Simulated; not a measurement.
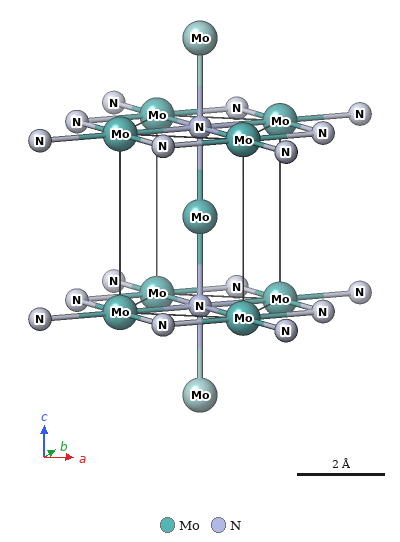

The structure as given in the input (ball-and-stick view of the cell of the calculation, seen slightly off an axis; neighbours outside the cell are drawn fainter).

# Run report: Mo$_{2}$N, geometry relaxation

System: Mo$_{2}$N (P4/mmm, 3 atoms in the cell).
Method: DFT PBE, scalar-relativistic, plane waves, PAW, no spin polarisation.

The structure was made by a generator, so it may or may not be a known phase.

## What the program printed
```
Engine: dft, x86_64-unknown-linux-gnu
Pseudopotentials: kind: paw
Pseudopotential: Mo, paw, valence charge 14, recommended cutoff 420 eV (normal), Mo.paw
Pseudopotential: N, paw, valence charge 5, recommended cutoff 420 eV (normal), N.paw
Functional definition: PBE
  parameter kappa = 0.804
  parameter beta = 0.06672455060314922
  exchange = pbe_x(kappa = kappa, mu = beta*pi^2/3)
  correlation = pbe_c(beta = beta)
Crystal: 3 atoms, lattice volume = 36.887 Å³
Basis set: ecut = 420 eV, 697 PW (Γ), exchange–correlation on 40×40×60 points (8 copies of the dense FFT grid, shifted against one another)
Bands: 21, of which v1, the nominal top of the filled ones, is band 17 counted from 1 (16 counted from 0)
Symmetry: 16 space group operations
Space group: P4/mmm (ITA 123), of the structure as read, at distance tolerance 3.3e-5 Å
k-points: 315 of 3072
Non-local potential: Mo, projectors of the file, l = 0: 3, l = 1: 2, l = 2: 2, l = 3: 1
Non-local potential: N, projectors of the file, l = 0: 2, l = 1: 2, l = 2: 1
PAW form: soft (Blöchl's): semilocal exchange-correlation on the pseudo side does not see the compensation charge
PAW one-centre angular grid: Mo, 590 points (default); XC on 64 Gauss nodes
PAW one-centre angular grid: N, 110 points (default); XC on 64 Gauss nodes
Initial density: superposition of atomic densities (neutral atoms: chi_scale 0, normalization atom), corrected by the library's trained network
Initial wavefunctions: pseudopotential atomic-orbital guess
Functional: x = pbe(κ = 0.804, μ = 0.2195149727645171), c = pbe(β = 0.06672455060314922)
SCF iter   1: F=—  HF=-10296.714684 eV  |F-HF|=—  |Δ(HF+E_count)|=         —  Δρ=1.31e-2  dr2=1.16e-1  ethr=1.77e-3  ⟨swp⟩=5.1  Hψ=29503  notcnv=0
preconditioner: auto → Kerker (q_TF=auto, 2.678 Å⁻¹)  [metal: Δε(μ)=0.008 eV  Ē_g=7.334 eV  σ=0.100 eV  W_gap=0.04  n_scr=14 (ndim 8)  ℏωp=25.2 eV  f_vac=0.000  D(μ)=1.78/eV (n_scr^D=14)]
SCF iter   2: F=—  HF=-10296.705143 eV  |F-HF|=—  |Δ(HF+E_count)|=   9.54e-3  Δρ=6.40e-3  dr2=2.79e-2  ethr=3.51e-4  ⟨swp⟩=1.0  Hψ=9135  notcnv=0  defer=1
SCF iter   3: F=—  HF=-10296.702465 eV  |F-HF|=—  |Δ(HF+E_count)|=   2.68e-3  Δρ=9.77e-4  dr2=2.80e-4  ethr=8.47e-5  ⟨swp⟩=1.4  Hψ=6654  notcnv=0  defer=1
SCF iter   4: F=—  HF=-10296.702416 eV  |F-HF|=—  |Δ(HF+E_count)|=   4.89e-5  Δρ=1.81e-4  dr2=2.37e-5  ethr=8.48e-7  ⟨swp⟩=2.6  Hψ=11443  notcnv=0  defer=1
SCF iter   5: F=—  HF=-10296.702512 eV  |F-HF|=—  |Δ(HF+E_count)|=   9.65e-5  Δρ=4.27e-5  dr2=3.78e-7  ethr=7.20e-8  ⟨swp⟩=1.2  Hψ=6616  notcnv=0  defer=1
SCF iter   6: F=-10296.702512 eV  HF=-10296.702512 eV  |F-HF|=1.27e-8  |Δ(HF+E_count)|=   1.84e-8  Δρ=7.66e-6  dr2=2.27e-8  ethr=3.03e-10  ⟨swp⟩=9.7  Hψ=42181  notcnv=0
SCF 1 converged in 6 iterations: F = -10296.702512 eV  dr2 = 2.27e-8
  greatest PAW one-centre occupation: 0.998 electrons in one spin orbital (limit 2), on the Mo atom at site 1 (counted from 0), in its partial waves of l = 0
relax step   1: F+E_penalty+E_count = -10296.70251239 eV  Δ(F+E_penalty+E_count) = +0.000e0 eV  max|allowed force component| = 3.063e-29 eV/Å  Δτ_max = 0.0000 Å  P = +0.188 GPa  Ω = 36.887 Å³  (6 SCF iters, dr2 threshold 1.00e-7 eV, accepted)
Crystal: 3 atoms, lattice volume = 36.920 Å³
Initial density: handed on by an earlier stage of this run
Initial wavefunctions: those handed on with the density
iter 1 solved again at ethr=1.20e-7 eV; its pass at ethr=3.10e-3 eV (dr2=3.96e-5 eV) is discarded
SCF iter   1: F=—  HF=-10296.702547 eV  |F-HF|=—  |Δ(HF+E_count)|=         —  Δρ=3.73e-4  dr2=4.34e-5  ethr=1.20e-7  ⟨swp⟩=2.2  Hψ=37967  notcnv=0
preconditioner: auto → Kerker (q_TF=auto, 2.678 Å⁻¹)  [metal: Δε(μ)=0.003 eV  Ē_g=7.315 eV  σ=0.100 eV  W_gap=0.02  n_scr=14 (ndim 8)  ℏωp=25.2 eV  f_vac=0.000  D(μ)=1.86/eV (n_scr^D=20)]
SCF iter   2: F=—  HF=-10296.702638 eV  |F-HF|=—  |Δ(HF+E_count)|=   9.09e-5  Δρ=1.96e-4  dr2=1.19e-5  ethr=1.20e-7  ⟨swp⟩=1.4  Hψ=6776  notcnv=0
SCF iter   3: F=—  HF=-10296.702635 eV  |F-HF|=—  |Δ(HF+E_count)|=   2.59e-6  Δρ=3.33e-5  dr2=4.75e-7  ethr=3.60e-8  ⟨swp⟩=1.2  Hψ=6691  notcnv=0
iter 4 did not close the SCF: its close was put off for the readings that it lacked (scf_convergence_deferred on its scf_iter line)
SCF iter   4: F=-10296.702635 eV  HF=-10296.702635 eV  |F-HF|=1.95e-8  |Δ(HF+E_count)|=   1.28e-7  Δρ=1.09e-5  dr2=3.75e-8  ethr=1.44e-9  ⟨swp⟩=2.0  Hψ=7995  notcnv=0
iter 5 did not close the SCF: its close was put off for the readings that it lacked (scf_convergence_deferred on its scf_iter line)
SCF iter   5: F=-10296.702635 eV  HF=-10296.702635 eV  |F-HF|=8.55e-10  |Δ(HF+E_count)|=   3.33e-9  Δρ=2.48e-6  dr2=1.43e-9  ethr=1.14e-10  ⟨swp⟩=2.2  Hψ=8851  notcnv=0
SCF iter   6: F=-10296.702635 eV  HF=-10296.702635 eV  |F-HF|=1.46e-11  |Δ(HF+E_count)|=  1.29e-10  Δρ=3.72e-7  dr2=3.32e-11  ethr=4.34e-12  ⟨swp⟩=4.4  Hψ=32890  notcnv=0
SCF 2 converged in 6 iterations: F = -10296.702635 eV  dr2 = 3.32e-11
relax step   2: F+E_penalty+E_count = -10296.70263518 eV  Δ(F+E_penalty+E_count) = -1.228e-4 eV  max|allowed force component| = 1.525e-29 eV/Å  Δτ_max = 0.0000 Å  P = -0.074 GPa  Ω = 36.920 Å³  energy of the carried Pulay correction = -5.812e-5 eV  (6 SCF iters, dr2 threshold 3.00e-7 eV, accepted)
Crystal: 3 atoms, lattice volume = 36.909 Å³
iter 1 solved again at ethr=6.43e-9 eV; its pass at ethr=3.10e-3 eV (dr2=2.12e-6 eV) is discarded
SCF iter   1: F=—  HF=-10296.702562 eV  |F-HF|=—  |Δ(HF+E_count)|=         —  Δρ=6.76e-5  dr2=1.95e-6  ethr=6.43e-9  ⟨swp⟩=2.0  Hψ=37911  notcnv=0
preconditioner: auto → Kerker (q_TF=auto, 2.678 Å⁻¹)  [metal: Δε(μ)=0.005 eV  Ē_g=7.318 eV  σ=0.100 eV  W_gap=0.03  n_scr=14 (ndim 8)  ℏωp=25.2 eV  f_vac=0.000  D(μ)=1.86/eV (n_scr^D=20)]
SCF iter   2: F=—  HF=-10296.702658 eV  |F-HF|=—  |Δ(HF+E_count)|=   9.63e-5  Δρ=3.26e-5  dr2=4.45e-7  ethr=5.91e-9  ⟨swp⟩=2.0  Hψ=9641  notcnv=0
iter 3 did not close the SCF: its close was put off for the readings that it lacked (scf_convergence_deferred on its scf_iter line)
SCF iter   3: F=-10296.702658 eV  HF=-10296.702658 eV  |F-HF|=6.47e-9  |Δ(HF+E_count)|=   8.34e-8  Δρ=5.86e-6  dr2=1.11e-8  ethr=1.35e-9  ⟨swp⟩=2.0  Hψ=8257  notcnv=0
iter 4 did not close the SCF: its close was put off for the readings that it lacked (scf_convergence_deferred on its scf_iter line)
SCF iter   4: F=-10296.702658 eV  HF=-10296.702658 eV  |F-HF|=9.48e-10  |Δ(HF+E_count)|=   1.64e-9  Δρ=1.62e-6  dr2=1.40e-9  ethr=3.36e-11  ⟨swp⟩=2.2  Hψ=8394  notcnv=0
iter 5 did not close the SCF: its close was put off for the readings that it lacked (scf_convergence_deferred on its scf_iter line)
SCF iter   5: F=-10296.702658 eV  HF=-10296.702658 eV  |F-HF|=1.46e-11  |Δ(HF+E_count)|=  2.00e-10  Δρ=3.25e-7  dr2=4.12e-11  ethr=4.23e-12  ⟨swp⟩=2.1  Hψ=8501  notcnv=0
SCF iter   6: F=-10296.702658 eV  HF=-10296.702658 eV  |F-HF|=0.00e0  |Δ(HF+E_count)|=    0.00e0  Δρ=7.27e-8  dr2=3.03e-12  ethr=1.00e-12  ⟨swp⟩=4.0  Hψ=27589  notcnv=0
SCF 3 converged in 6 iterations: F = -10296.702658 eV  dr2 = 3.03e-12
relax step   3: F+E_penalty+E_count = -10296.70265788 eV  Δ(F+E_penalty+E_count) = -2.270e-5 eV  max|allowed force component| = 1.288e-29 eV/Å  Δτ_max = 0.0000 Å  P = +0.025 GPa  Ω = 36.909 Å³  energy of the carried Pulay correction = -3.762e-5 eV  (6 SCF iters, accepted)
Initial wavefunctions: pseudopotential atomic-orbital guess (no wavefunctions were taken with the density)
iter 1 solved again at ethr=2.68e-8 eV; its pass at ethr=3.10e-3 eV (dr2=8.85e-6 eV) is discarded
SCF iter   1: F=—  HF=-10296.702604 eV  |F-HF|=—  |Δ(HF+E_count)|=         —  Δρ=1.17e-5  dr2=1.24e-8  ethr=2.68e-8  ⟨swp⟩=3.3  Hψ=49405  notcnv=0
preconditioner: auto → Kerker (q_TF=auto, 2.678 Å⁻¹)  [metal: Δε(μ)=0.005 eV  Ē_g=7.317 eV  σ=0.100 eV  W_gap=0.03  n_scr=14 (ndim 8)  ℏωp=25.2 eV  f_vac=0.000  D(μ)=1.86/eV (n_scr^D=20)]
SCF iter   2: F=—  HF=-10296.702701 eV  |F-HF|=—  |Δ(HF+E_count)|=   9.69e-5  Δρ=5.24e-6  dr2=3.16e-9  ethr=3.76e-11  ⟨swp⟩=3.0  Hψ=14238  notcnv=0
SCF iter   3: F=—  HF=-10296.702701 eV  |F-HF|=—  |Δ(HF+E_count)|=  4.69e-10  Δρ=3.26e-6  dr2=1.09e-9  ethr=9.57e-12  ⟨swp⟩=1.3  Hψ=6719  notcnv=0
iter 4 did not close the SCF: its close was put off for the readings that it lacked (scf_convergence_deferred on its scf_iter line)
SCF iter   4: F=-10296.702701 eV  HF=-10296.702701 eV  |F-HF|=1.82e-12  |Δ(HF+E_count)|=  4.71e-10  Δρ=3.59e-7  dr2=2.11e-11  ethr=3.30e-12  ⟨swp⟩=2.1  Hψ=8370  notcnv=0
iter 5 did not close the SCF: its close was put off for the readings that it lacked (scf_convergence_deferred on its scf_iter line)
SCF iter   5: F=-10296.702701 eV  HF=-10296.702701 eV  |F-HF|=3.64e-12  |Δ(HF+E_count)|=  9.09e-12  Δρ=9.87e-8  dr2=2.19e-12  ethr=1.00e-12  ⟨swp⟩=1.0  Hψ=6615  notcnv=0
iter 6 did not close the SCF: its close was put off for the readings that it lacked (scf_convergence_deferred on its scf_iter line)
SCF iter   6: F=-10296.702701 eV  HF=-10296.702701 eV  |F-HF|=1.82e-12  |Δ(HF+E_count)|=    0.00e0  Δρ=4.49e-8  dr2=5.38e-13  ethr=1.00e-12  ⟨swp⟩=1.0  Hψ=6615  notcnv=0
iter 7 did not close the SCF: its close was put off for the readings that it lacked (scf_convergence_deferred on its scf_iter line)
SCF iter   7: F=-10296.702701 eV  HF=-10296.702701 eV  |F-HF|=0.00e0  |Δ(HF+E_count)|=  1.82e-12  Δρ=2.29e-8  dr2=9.73e-14  ethr=1.00e-12  ⟨swp⟩=1.0  Hψ=6615  notcnv=0
SCF iter   8: F=-10296.702701 eV  HF=-10296.702701 eV  |F-HF|=5.46e-12  |Δ(HF+E_count)|=  1.82e-12  Δρ=1.07e-8  dr2=2.42e-14  ethr=1.00e-12  ⟨swp⟩=2.2  Hψ=19463  notcnv=0
SCF 4 converged in 8 iterations: F = -10296.702701 eV  dr2 = 2.42e-14
relax step   4: F+E_penalty+E_count = -10296.70270131 eV  Δ(F+E_penalty+E_count) = -4.343e-5 eV  max|allowed force component| = 4.996e-30 eV/Å  Δτ_max = 0.0000 Å  P = +0.026 GPa  Ω = 36.909 Å³  stress off target by 3.48e-2 GPa  SCF on the basis re-selected at this cell (its energy is not comparable with the rows above)  (8 SCF iters)
```

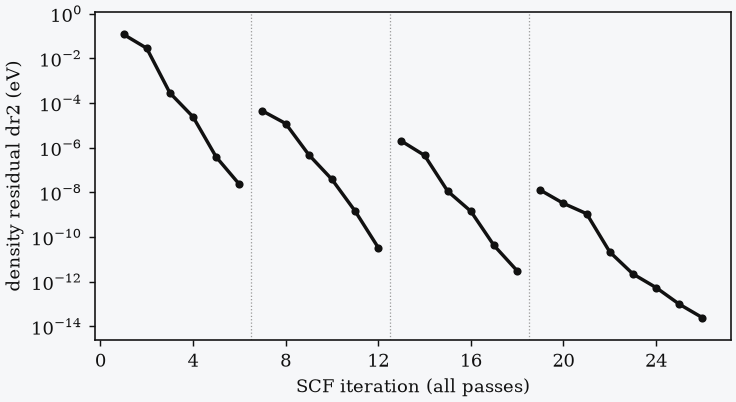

Convergence of the self-consistent field: density residual dr2 against the SCF iteration. The dotted lines part the SCF passes of the relaxation: geometry steps, rejected trials and re-solves on a re-selected basis. The passes take 6, 6, 6 and 8 iterations.

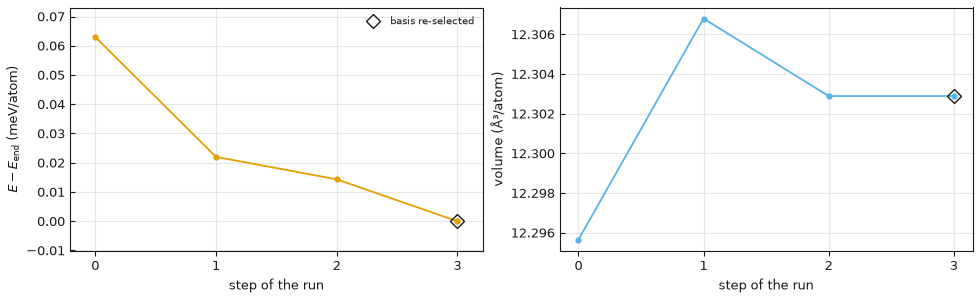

Progress of the relaxation, step by step (the first geometry is step 0 here and step 1 in the log). No atom moves by more than 0.005 Å relative to the cell. Over 2 geometry steps the energy falls by next to nothing (0.0 meV per atom). All forces vanish by symmetry, so only the cell relaxes. The pressure goes from 0.19 to 0.03 GPa. A last SCF at the same geometry on a re-selected plane-wave basis shifts the energy by next to nothing (0.0 meV per atom).

```
basis re-selected at this cell: Δ(F+E_penalty+E_count) = -4.343e-5 eV, ΔP = +0.001 GPa vs the last step (what re-selecting the basis moved, of the pressure what is left beyond the Pulay correction that the steps carried, after the strain that the cell walked since its last selection, with what the two solves' SCF thresholds leave and, on support functions, any second-order correction that the steps lacked; it is no measure of the basis error at this ecutwfc). This SCF's stress stands 3.48e-2 GPa from its target on what of the cell is left free (relax.cell.stress_tol is 5.00e-2 GPa) and its largest allowed force component is 5.00e-30 eV/Å (relax.f_tol is 1.00e-2 eV/Å): within both
SCF converged after 8 iterations
Free energy (F): -10296.702701 eV
Harris-Foulkes:  -10296.702701 eV  (|F-HF|=5.46e-12)
Internal energy: -10296.693380 eV  (E = F + TS)
E sigma→0 (E₀):  -10296.698041 eV
Entropy (-TS):   -0.009321 eV (-3.107 meV/atom)
Fermi energy:    20.243729 eV
--- Per-component energies (eV) ---
  E_band       = -99.397950
  E_kinetic    = 1015.187710
  E_local      = -1780.032987  (includes V_loc(G=0)·N_el)
  E_nonlocal   = 330.468807
  E_hartree    = 588.271174
  E_xc         = -427.502786
  E_vxc        = -535.141747  (∫ρ·V_xc dr)
  E_paw        = -6529.518324  (= ΣΔE_a)
  E_vpaw       = -306.422318  (= ΣTr[D̂ρ^β])
  E_aug_tail   = 0.000238  (compensation charges beyond the density's cutoff)
  E_ewald      = -3493.567211
  E_smearing   = -0.009321  (= −TS)
  E_closure    = 0.000000  (closes the sum)
  Σ components = -10296.702701   (vs F -10296.702701, Δ=0.00e0)
--- Forces (eV/Å), atoms counted from 1 ---
  atom   1  Mo    -0.00000000    -0.00000000     0.00000000
  atom   2  Mo     0.00000000     0.00000000     0.00000000
  atom   3  N      0.00000000     0.00000000     0.00000000
  max |Σ_I F_I| component: 1.14e-29 eV/Å
--- Stress (GPa, compression-positive) ---
        0.021885       0.000000       0.000000
        0.000000       0.021885       0.000000
        0.000000       0.000000       0.034808
  P = ⅓ Tr σ = 0.0262 GPa (0.262 kbar)
--- Band table (eV; the first three rows and the last of 315) ---
  k-point 0: bands = ["-41.5502", "-41.0510", "-15.7912", "-15.6720", "-15.6720", "-14.9197", "-14.7786", "-14.7786", "2.4029", "14.4184", "15.1512", "15.4433", "16.5527", "16.5527", "18.4212", "18.4212", "18.6177", "19.9469", "20.4625", "22.4838", "23.0710"]
  k-point 1: bands = ["-41.5491", "-41.0522", "-15.7795", "-15.6701", "-15.6701", "-14.9357", "-14.7807", "-14.7807", "2.4513", "14.4481", "15.1848", "15.2314", "16.4741", "16.4741", "18.5438", "18.5438", "18.5479", "19.9630", "20.5153", "22.4581", "23.0150"]
  k-point 2: bands = ["-41.5461", "-41.0553", "-15.7452", "-15.6647", "-15.6647", "-14.9820", "-14.7865", "-14.7865", "2.5872", "14.3177", "14.9397", "15.2827", "16.2935", "16.2935", "18.3534", "18.8500", "18.8500", "20.0085", "20.5412", "22.3864", "22.8591"]
  k-point 314: bands = ["-41.4366", "-40.9883", "-16.0884", "-16.0884", "-15.4142", "-15.1911", "-15.1911", "-15.1621", "3.5798", "13.2065", "14.0236", "14.0236", "16.9295", "17.3351", "17.3351", "20.5189", "20.7662", "20.7662", "22.4746", "23.4177", "23.6392"]
--- Relaxed structure (3 steps of the walk, 3 accepted, 1 SCFs on fresh bases) ---
  F+E_penalty+E_count = -10296.70270131 eV   max|allowed force component| = 4.996e-30 eV/Å   (the final SCF, on the basis selected at the relaxed cell)
  cell:  # Å, volume = 36.9087 Å³
    - [2.9735380366639075, 4.297229623103742e-35, 0.0]
    - [4.297229623103742e-35, 2.9735380366639075, 0.0]
    - [0.0, 0.0, 4.17427937558222]
  atoms:
    - { symbol: Mo, position: [-6.921403688899197e-36, 3.4818036849645348e-37, 0.0] }
    - { symbol: Mo, position: [0.5, 0.5, 0.4999999999999999] }
    - { symbol: N, position: [0.5, 0.5, 0.0] }
```

## Trajectory as extended XYZ (Å, eV, eV/Å), 4 frames, from step=1 to step=4
```
3
Lattice="2.9710 0.0000 0.0000 0.0000 2.9710 0.0000 0.0000 0.0000 4.1790" Properties=species:S:1:pos:R:3:forces:R:3 step=1 energy=-10296.70251 pressure_GPa=0.19
Mo    0.0000    0.0000    0.0000    0.0000   0.0000   0.0000
Mo    1.4855    1.4855    2.0895    0.0000   0.0000   0.0000
N     1.4855    1.4855    0.0000    0.0000   0.0000   0.0000
3
Lattice="2.9737 0.0000 0.0000 0.0000 2.9737 0.0000 0.0000 0.0000 4.1751" Properties=species:S:1:pos:R:3:forces:R:3 step=2 energy=-10296.70263 pressure_GPa=-0.07
Mo    0.0000    0.0000    0.0000    0.0000   0.0000   0.0000
Mo    1.4869    1.4869    2.0875    0.0000   0.0000   0.0000
N     1.4869    1.4869    0.0000    0.0000   0.0000   0.0000
3
Lattice="2.9735 0.0000 0.0000 0.0000 2.9735 0.0000 0.0000 0.0000 4.1743" Properties=species:S:1:pos:R:3:forces:R:3 step=3 energy=-10296.70266 pressure_GPa=0.02
Mo    0.0000    0.0000    0.0000    0.0000   0.0000   0.0000
Mo    1.4868    1.4868    2.0871    0.0000   0.0000   0.0000
N     1.4868    1.4868    0.0000    0.0000   0.0000   0.0000
3
Lattice="2.9735 0.0000 0.0000 0.0000 2.9735 0.0000 0.0000 0.0000 4.1743" Properties=species:S:1:pos:R:3:forces:R:3 step=4 energy=-10296.70270 pressure_GPa=0.03
Mo    0.0000    0.0000    0.0000    0.0000   0.0000   0.0000
Mo    1.4868    1.4868    2.0871    0.0000   0.0000   0.0000
N     1.4868    1.4868    0.0000    0.0000   0.0000   0.0000
```

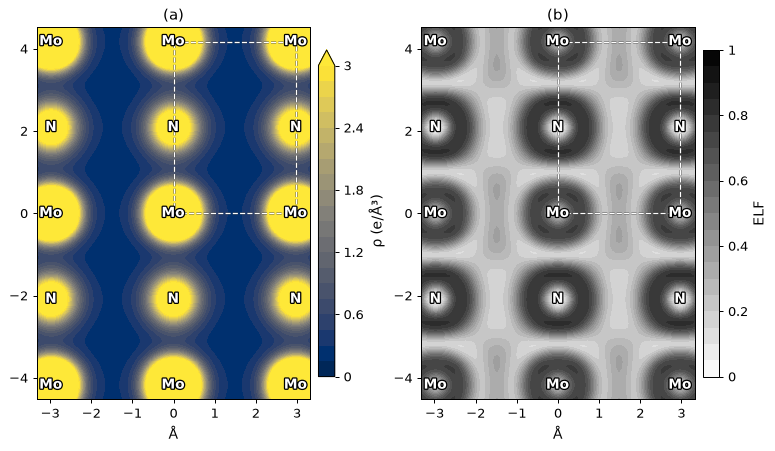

(a) valence charge density (pseudo); (b) electron localisation function on the (100) plane of the conventional cell. Mo–N (2.09 Å): ρ at the midpoint is about 0.69 e/Å³; the ELF is about 0.20 at the midpoint (a polar contact without a shared pair, in a metal). Away from the nuclei the density in this plane falls to 0.2 e/Å³ at its lowest. The strong features right at Mo lie inside the PAW spheres (semicore, d or f shells) and say nothing about bonding. The fields are those of the smooth PAW valence density.

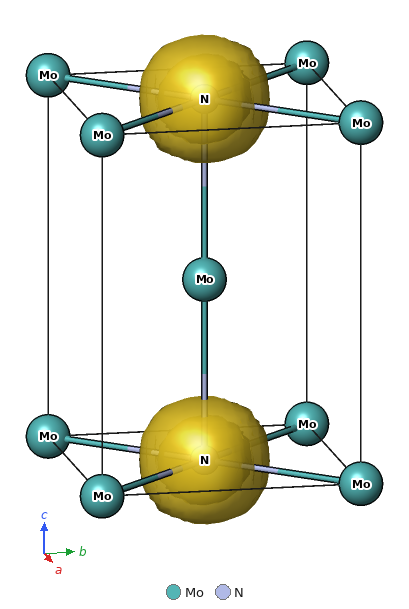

Isosurface of the electron localisation function at 0.75 (yellow), seen slightly off an axis. Core shells and regions of very low density are left out. Sticks mark near contacts. The outline is the cell set on symmetry axes. Profiles from the grid: Mo–N (2.09 Å): the ELF is about 0.20 at the midpoint; no shared pair; the contact is polar.

This output came from the following input.

## Input file
```yaml
crystal:
  lattice:
    - [2.9709745934, 0.0, 0.0]
    - [0.0, 2.9709745934, 0.0]
    - [0.0, 0.0, 4.1790227765]
  atoms:
    - { symbol: Mo, position: [0.0, 0.0, 0.0] }
    - { symbol: Mo, position: [0.5, 0.5, 0.5] }
    - { symbol: "N", position: [0.5, 0.5, 0.0] }
basis:
  ecutwfc: 420
kpoints:
  mp_grid: { grid: [16, 16, 12] }
hamiltonian:
  xc: pbe
scf:
  occupations: { method: gaussian, width: 0.1 }
output:
  forces: true
  stress: true
  eigenvalues: true
  write_density: true
  write_potential: true
  elf: true
  volumetric_format: npy
relax:
  adjacent_minimum: "off"
  f_tol: 0.01
  max_steps: 80
  cell: { stress_tol: 0.05 }
```

Command:
```bash
dft run input.yaml --threads 1 --pin off --max-ram 2560MiB --backend cpu --events-out ev --progress --plain --runs-dir out
```

## Key numbers

| quantity | value |
| --- | --- |
| outcome | converged |
| space group (tolerance 0.01 Å) | P4/mmm (123) |
| electrons treated | 33 |
| free energy | −10296.7027 eV |
| Fermi energy | 20.244 eV |
| gap on the k-point mesh | none (metallic) |
| pressure | 0.03 GPa |
| final volume | 36.91 Å³ |
| largest force (length of the vector) at the end | under 0.001 eV/Å |
| final cell | a = 2.974 Å, b = 2.974 Å, c = 4.174 Å, α = 90.00°, β = 90.00°, γ = 90.00° |
| hardware | 1 thread of Intel Xeon (Sapphire Rapids), 128 GiB of memory available, shared host |
| wall time | 45 s |
| peak memory | 0.58 GiB |

The cell holds an odd number of electrons but the run has no spin polarisation.
